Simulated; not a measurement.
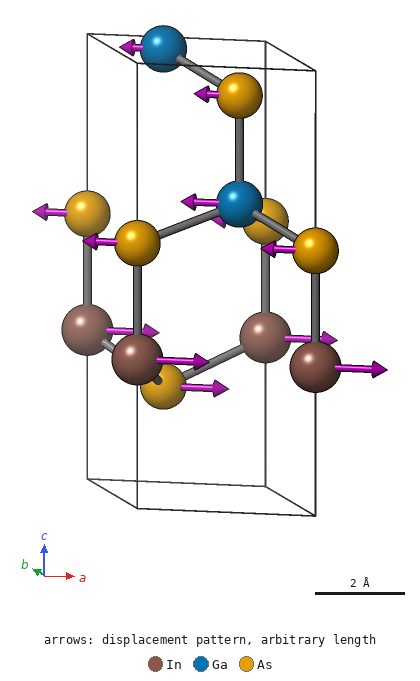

The lowest optical mode of a crystal of InGa2As3 (a generated structure), space group P3m1 (No. 156), at the zone centre. Displacements are drawn as purple arrows; their common scale and sign are arbitrary. Style: ball-and-stick. Shown: the cell of the calculation, slightly off an axis.

Level of theory: DFT PBE, scalar-relativistic, plane waves, PAW. (plane-wave cutoff 420 eV; k-point mesh 12 × 12 × 4; occupations fermi dirac; smearing width 0.15 eV; no spin polarisation)

The frequencies depend somewhat on the k-mesh and the smearing.

Is the structure stable against all modes at this point?

Answer. Yes: this softest mode has a real frequency, and so have all others here. That speaks for this wave vector alone: the rest of the zone isn't judged here. This is the E mode (doubly degenerate; one member of the set is drawn) at 44 cm⁻¹, the lowest optical level, infrared- and Raman-active by symmetry. The In and As (1b) sublattices move against the Ga (1c) and As (1a) and As (1c) and Ga (1b) sublattices, along a; it mainly bends the As–In, As–Ga bonds; the kinetic energy is shared as As 41 %, In 39 %, Ga 20 %. In this calculation the crystal has no gap, so free carriers would screen its infrared response.

Time and hardware: the PBE phonon run behind this took 20 min (wall time) on 4 threads of Arm Neoverse V2, with a peak memory of 3.4 GiB. Launch command: `dft run input.yaml --threads 4 --pin off --max-ram 8192MiB --backend cpu --events-out ev --progress --plain --runs-dir out`. The host was shared, so the time is rough. The program was a development build.
